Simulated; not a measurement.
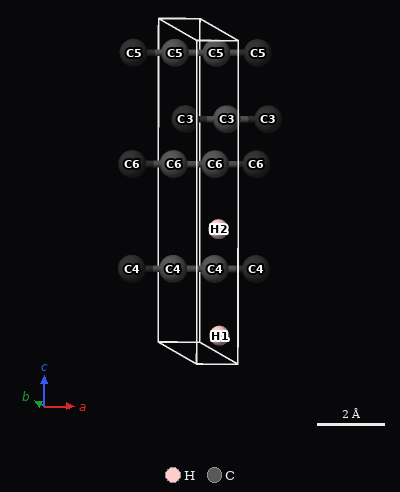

The input geometry of the first run (ball-and-stick view of the cell of the calculation, seen slightly off an axis; neighbours outside the cell are drawn fainter; atoms are numbered from 1 in the order of the input). An atom can appear more than once, as a periodic image.

## What a change does: single-point calculation on C2H

System: C2H (P1, 6 atoms in the cell).
Method of the first run: DFT PBE+D3(BJ), scalar-relativistic, plane waves, PAW, no spin polarisation.

The structure was made by a generator, so it may or may not be a known phase. Text and figures count atoms from 1; the logs count them from 0 in places.

**Input file, the first run**
```yaml
crystal:
  lattice:
    - [1.2709341919, 0.0, 0.0]
    - [-0.0037338631, 5.4253341661, 0.0]
    - [-0.2842441325, -0.046310443, 9.7830564601]
  atoms:
    - { symbol: H, position: [0.6184754546, 0.0720595, 0.0827841046] }
    - { symbol: H, position: [0.6032177728, 0.082481887, 0.4113021082] }
    - { symbol: C, position: [0.7892342088, 0.0677771344, 0.7523665664] }
    - { symbol: C, position: [0.028120739, 0.6433001634, 0.250521452] }
    - { symbol: C, position: [0.9975969863, 0.5699766333, 0.9233408512] }
    - { symbol: C, position: [0.9633548385, 0.5644046819, 0.5796849175] }
basis:
  ecutwfc: 420
kpoints:
  mp_grid: { grid: [12, 4, 2] }
hamiltonian:
  xc: pbe
  dispersion: d3bj
scf:
  occupations: { method: gaussian, width: 0.1 }
  lower_state_search: "off"
output:
  forces: true
  stress: true
  eigenvalues: true
```

Launched with:
```bash
dft run input.yaml --threads 1 --pin off --max-ram 2560MiB --backend cpu --events-out ev --progress --plain --runs-dir out
```

Hardware: 1 thread of Intel Xeon @ 2.50GHz (Skylake/Cascade Lake), 189 GiB of memory available, shared host.

**Output, shortened to warnings, some set-up lines, iterations and results (the first run)**
```
Basis set: ecut = 420 eV, 1285 PW (Γ), exchange–correlation on 18×80×144 points (8 copies of the dense FFT grid, shifted against one another)
Symmetry: 1 space group operations
k-points: 52 of 96 (time reversal used)
Initial density: superposition of atomic densities (neutral atoms: chi_scale 0, normalization atom), corrected by the library's trained network
[...]
SCF iter   1: F=—  HF=-1030.536378 eV  |F-HF|=—  |Δ(HF+E_count)|=         —  Δρ=1.43e-2  dr2=4.99e-1  ethr=1.77e-3  ⟨swp⟩=6.1  Hψ=4427  notcnv=0
SCF iter   2: F=—  HF=-1030.493750 eV  |F-HF|=—  |Δ(HF+E_count)|=   4.26e-2  Δρ=1.01e-2  dr2=1.98e-1  ethr=1.77e-3  ⟨swp⟩=2.1  Hψ=1467  notcnv=0  defer=39
SCF iter   3: F=—  HF=-1030.463418 eV  |F-HF|=—  |Δ(HF+E_count)|=   3.03e-2  Δρ=1.69e-3  dr2=4.63e-3  ethr=1.10e-3  ⟨swp⟩=1.9  Hψ=804  notcnv=0  defer=59
SCF iter   4: F=—  HF=-1030.463224 eV  |F-HF|=—  |Δ(HF+E_count)|=   1.94e-4  Δρ=5.06e-4  dr2=4.39e-4  ethr=2.57e-5  ⟨swp⟩=1.2  Hψ=941  notcnv=0  defer=59
SCF iter   5: F=—  HF=-1030.463210 eV  |F-HF|=—  |Δ(HF+E_count)|=   1.42e-5  Δρ=1.38e-4  dr2=1.66e-5  ethr=2.44e-6  ⟨swp⟩=1.7  Hψ=857  notcnv=0  defer=59
SCF iter   6: F=—  HF=-1030.463209 eV  |F-HF|=—  |Δ(HF+E_count)|=   1.57e-6  Δρ=3.29e-5  dr2=1.04e-6  ethr=9.24e-8  ⟨swp⟩=2.0  Hψ=1120  notcnv=0  defer=35
SCF iter   7: F=-1030.463209 eV  HF=-1030.463209 eV  |F-HF|=1.41e-8  |Δ(HF+E_count)|=   3.52e-7  Δρ=5.76e-6  dr2=3.97e-8  ethr=5.56e-10  ⟨swp⟩=7.7  Hψ=3970  notcnv=0
SCF 1 converged in 7 iterations: F = -1030.463209 eV  dr2 = 3.97e-8
SCF converged after 7 iterations
Free energy (F): -1030.463209 eV
Harris-Foulkes:  -1030.463209 eV  (|F-HF|=1.41e-8)
Internal energy: -1030.457547 eV  (E = F + TS)
E sigma→0 (E₀):  -1030.460378 eV
Entropy (-TS):   -0.005662 eV (-0.944 meV/atom)
Fermi energy:    1.316222 eV
--- Per-component energies (eV) ---
  E_band       = -117.889889
  E_kinetic    = 378.444575
  E_local      = -921.958579  (includes V_loc(G=0)·N_el)
  E_nonlocal   = 115.118335
  E_hartree    = 295.633215
  E_xc         = -203.497720
  E_vxc        = -252.044904  (∫ρ·V_xc dr)
  E_paw        = -398.649347  (= ΣΔE_a)
  E_vpaw       = -28.714578  (= ΣTr[D̂ρ^β])
  E_aug_tail   = -0.001835  (compensation charges beyond the density's cutoff)
  E_ewald      = -294.883837
  E_disp       = -0.662354  (pairwise vdW)
  E_smearing   = -0.005662  (= −TS)
  E_closure    = 0.000000  (closes the sum)
  Σ components = -1030.463209   (vs F -1030.463209, Δ=0.00e0)
--- Forces (eV/Å), atoms counted from 1 ---
  atom   1  H      0.00001566    -0.02911716     0.00395430
  atom   2  H     -0.00002711    -0.02645542    -0.00997334
  atom   3  C      0.00001290     0.02181409    -0.00001812
  atom   4  C     -0.00010905     0.06170856     0.00339695
  atom   5  C      0.00002983    -0.01354509    -0.00888762
  atom   6  C      0.00007771    -0.01436633     0.01152049
  max |Σ_I F_I| component: 3.87e-5 eV/Å
--- Stress (GPa, compression-positive) ---
        2.863505       0.005452      -0.023849
        0.005452      -2.243320      -0.035660
       -0.023850      -0.035660      -2.072487
  P = ⅓ Tr σ = -0.4841 GPa (-4.841 kbar)
```

For the second run the input was changed thus:
```diff
-    - { symbol: C, position: [0.7892342088, 0.0677771344, 0.7523665664] }
-    - { symbol: C, position: [0.028120739, 0.6433001634, 0.250521452] }
-    - { symbol: C, position: [0.9975969863, 0.5699766333, 0.9233408512] }
-    - { symbol: C, position: [0.9633548385, 0.5644046819, 0.5796849175] }
+    - { symbol: C, position: [0.7892342088, 0.0677771344, 0.7523665664], spin: 1.0 }
+    - { symbol: C, position: [0.028120739, 0.6433001634, 0.250521452], spin: 1.0 }
+    - { symbol: C, position: [0.9975969863, 0.5699766333, 0.9233408512], spin: 1.0 }
+    - { symbol: C, position: [0.9633548385, 0.5644046819, 0.5796849175], spin: 1.0 }
+  populations: true
+magnetization:
+  spin_polarized: true
```

Predict how the results change.

The energy is the same within 0.01 meV per atom. With spin allowed, the absolute moment of the cell comes to 0.00 μB. The SCF takes 21 iterations against 7. On the same kind of shared host the second run took about 4.9 times as long.

**Output, shortened to warnings, some set-up lines, iterations and results (the second run)**
```
WARN: the starting moments were not kept: the SCF closed with an absolute magnetisation of 1.3e-5 μB, where they sum to 4 μB in size (4 sites). That is at most 0.1 of that sum. Measured as dr2_m measures the in/out step, that magnetisation stands 2.6e-11 eV from none, at or under the dr2_threshold of 1.0e-7 eV: it is no larger than a step whose dr2_m would equal this threshold. The system may …
Basis set: ecut = 420 eV, 1285 PW (Γ), exchange–correlation on 18×80×144 points (8 copies of the dense FFT grid, shifted against one another)
Symmetry: 1 space group operations
k-points: 52 of 96 (time reversal used)
[...]
SCF iter   1: F=—  HF=-1032.384634 eV  |F-HF|=—  |Δ(HF+E_count)|=         —  Δρ=8.98e-2 (↑4.13e-2 ↓8.98e-2)  dr2=9.39e0  dr2_m=1.10e0  M=1.000 μB ∫|m|=1.029 μB  β_m=0.30  …
SCF iter   2: F=—  HF=-1030.740164 eV  |F-HF|=—  |Δ(HF+E_count)|=    1.64e0  Δρ=5.55e-2 (↑4.05e-2 ↓5.55e-2)  dr2=4.97e0  dr2_m=7.70e-1  M=0.688 μB ∫|m|=0.689 μB  β_m=0.30  …
SCF iter   3: F=—  HF=-1030.583812 eV  |F-HF|=—  |Δ(HF+E_count)|=   1.56e-1  Δρ=4.08e-2 (↑2.93e-2 ↓4.08e-2)  dr2=2.59e0  dr2_m=4.10e-1  M=0.600 μB ∫|m|=0.601 μB  β_m=0.30  …
SCF iter   4: F=—  HF=-1030.228704 eV  |F-HF|=—  |Δ(HF+E_count)|=   3.55e-1  Δρ=2.36e-2 (↑1.96e-2 ↓2.36e-2)  dr2=2.99e-1  dr2_m=2.51e-1  M=0.343 μB ∫|m|=0.451 μB  β_m=0.30  …
SCF iter   5: F=—  HF=-1030.344030 eV  |F-HF|=—  |Δ(HF+E_count)|=   1.15e-1  Δρ=1.69e-2 (↑1.69e-2 ↓1.42e-2)  dr2=3.11e-1  dr2_m=1.42e-1  M=0.310 μB ∫|m|=0.352 μB  β_m=0.30  …
[... 12 lines ...]
SCF iter  18: F=-1030.463209 eV  HF=-1030.463209 eV  |F-HF|=1.90e-9  |Δ(HF+E_count)|=   9.45e-9  Δρ=2.01e-6 (↑2.01e-6 ↓1.52e-6)  dr2=7.81e-9  dr2_m=1.54e-9  M=-0.000 μB …
SCF iter  19: F=-1030.463209 eV  HF=-1030.463209 eV  |F-HF|=9.50e-10  |Δ(HF+E_count)|=   3.89e-9  Δρ=7.90e-7 (↑5.25e-7 ↓7.90e-7)  dr2=1.54e-9  dr2_m=1.69e-10  M=-0.000 μB …
SCF iter  20: F=-1030.463209 eV  HF=-1030.463209 eV  |F-HF|=9.14e-10  |Δ(HF+E_count)|=  3.39e-10  Δρ=4.30e-7 (↑4.30e-7 ↓3.22e-7)  dr2=1.16e-9  dr2_m=3.28e-11  M=-0.000 μB …
SCF iter  21: F=-1030.463209 eV  HF=-1030.463209 eV  |F-HF|=6.07e-11  |Δ(HF+E_count)|=  2.27e-13  Δρ=2.03e-7 (↑2.03e-7 ↓1.48e-7)  dr2=1.21e-10  dr2_m=1.24e-11  M=-0.000 μB …
SCF 1 converged in 21 iterations: F = -1030.463209 eV  dr2 = 1.21e-10
SCF converged after 21 iterations
Magnetization: -0.0000 μB (9.0000 up, 9.0000 down)
Absolute magnetization: 0.0000 μB (∫|ρ↑−ρ↓|, with the PAW one-centre terms)
Spin contamination: 0.0000 ħ² per cell (⟨S²⟩ above its minimum at these occupations)
Per-site moments (μB) at R_I (Å): [(-2.995860860400877e-7, 0.5242603541587499), (-3.2432359258692193e-7, 0.5242603541587499), (7.470622596324702e-7, 0.5242603541587499), (6.422611241283702e-7, 0.5242603541587499), (-1.0015877517517064e-6, 0.5242603541587499), (-1.1071404634329178e-6, …
Free energy (F): -1030.463209 eV
Harris-Foulkes:  -1030.463209 eV  (|F-HF|=6.07e-11)
Internal energy: -1030.457547 eV  (E = F + TS)
E sigma→0 (E₀):  -1030.460378 eV
Entropy (-TS):   -0.005662 eV (-0.944 meV/atom)
Fermi energy:    1.316173 eV
--- Per-component energies (eV) ---
  E_band       = -117.890955
  E_kinetic    = 378.445189
  E_local      = -921.958845  (includes V_loc(G=0)·N_el)
  E_nonlocal   = 115.118602
  E_hartree    = 295.632789
  E_xc         = -203.497827
  E_vxc        = -252.045034  (∫ρ·V_xc dr)
  E_paw        = -398.649428  (= ΣΔE_a)
  E_vpaw       = -28.714638  (= ΣTr[D̂ρ^β])
  E_aug_tail   = -0.001835  (compensation charges beyond the density's cutoff)
  E_ewald      = -294.883837
  E_disp       = -0.662354  (pairwise vdW)
  E_smearing   = -0.005662  (= −TS)
  E_closure    = 0.000000  (closes the sum)
  Σ components = -1030.463209   (vs F -1030.463209, Δ=0.00e0)
--- Forces (eV/Å), atoms counted from 1 ---
  atom   1  H      0.00001568    -0.02911146     0.00395604
  atom   2  H     -0.00002709    -0.02645041    -0.00997639
  atom   3  C      0.00001302     0.02177505    -0.00001228
  atom   4  C     -0.00010891     0.06168747     0.00337098
  atom   5  C      0.00002970    -0.01353894    -0.00874735
  atom   6  C      0.00007762    -0.01436447     0.01140949
  max |Σ_I F_I| component: 2.75e-6 eV/Å
--- Stress (GPa, compression-positive) ---
        2.862400       0.005452      -0.023877
        0.005452      -2.243273      -0.035665
       -0.023877      -0.035665      -2.072466
  P = ⅓ Tr σ = -0.4844 GPa (-4.844 kbar)
--- Löwdin populations: 6 sites ---
  site symbol       q [e]    m [muB]
     0      H      1.0074    -0.0000
     1      H      1.0080    -0.0000
     2      C      3.9431     0.0000
     3      C      3.9287     0.0000
     4      C      3.9383    -0.0000
     5      C      3.9384    -0.0000
  spilling = 0.013120 (of n_electrons = 18.000000)
```

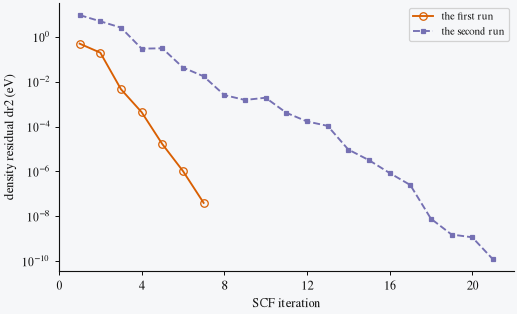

Convergence of the two runs: density residual dr2 against the SCF iteration. The first run takes 7 iterations in all, and the second run takes 21.

**The two runs side by side**

```tsv
quantity	the first run	the second run
outcome	converged	converged
free energy per atom (eV)	−171.7439	−171.7439
energy per atom, smearing taken to zero (eV)	−171.7434	−171.7434
gap on the mesh (eV)	0.00	0.00
pressure (GPa)	−0.48	−0.48
largest force (eV/Å)	0.062	0.062
SCF iterations	7	21
irreducible k-points	52	52
plane waves at Γ	1285	1285
net moment of the cell (μB)	–	0.00
absolute moment of the cell (μB)	–	0.00
wall time (shared host)	9.4 s	46 s
```

For the second run: Warnings: starting moments were lost or changed.
